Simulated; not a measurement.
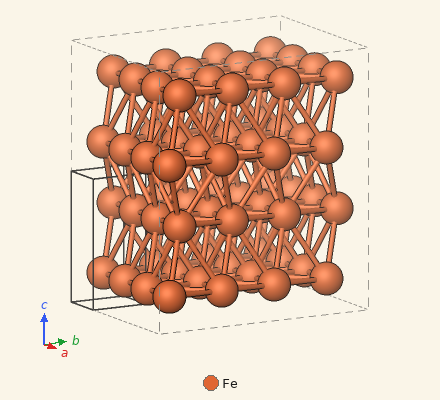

Fe (P6_3/mmc, No. 194): the end point of a relaxation at fixed volume with DFT r2SCAN, scalar-relativistic, plane waves, PAW; the starting structure was generated, so it need not be a known form of this composition.

```cif
data_structure
_symmetry_space_group_name_H-M 'P6_3/mmc'
_symmetry_Int_Tables_number 194
_cell_length_a 2.5313
_cell_length_b 2.5313
_cell_length_c 4.3682
_cell_angle_alpha 90.000
_cell_angle_beta 90.000
_cell_angle_gamma 120.000
_cell_volume 24.24
loop_
_atom_site_label
_atom_site_type_symbol
_atom_site_symmetry_multiplicity
_atom_site_Wyckoff_symbol
_atom_site_fract_x
_atom_site_fract_y
_atom_site_fract_z
_atom_site_occupancy
Fe1 Fe 2 d 0.33333 0.66667 0.75000 1
```

What will a HAADF-like image along [102] show? Simulated incoherent Z contrast: every atom adds Z^1.6 spread by a probe of 0.59 Å full width; channelling and multiple scattering are left out. The probe carries 15 % of its weight in a tail 2.5 times as wide. A slight drift and the speckle of an amorphous layer were added.

Answer. The columns repeat on a rectangular net of 1.22 × 2.19 Å (plane group p2mg). All columns are alike (Fe). The shortest distance between visible columns is 0.95 Å in projection. Along the beam the structure repeats every 9.10 Å (by the cell; the image doesn't show it).

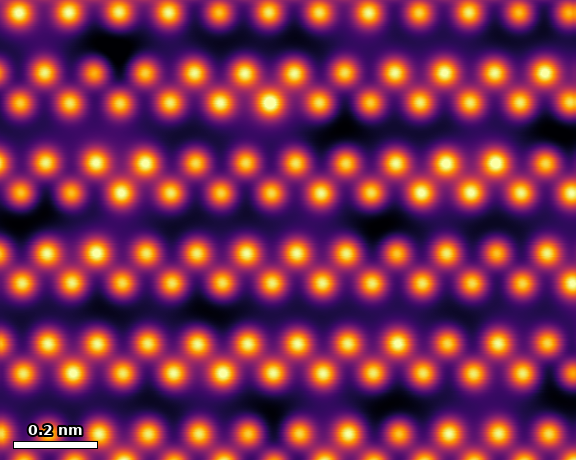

The simulated image.

The r2SCAN fixed-volume relaxation behind this (2 atoms in its input) took 36 s (wall time) on 2 threads (processor not recorded). The program was a development build.
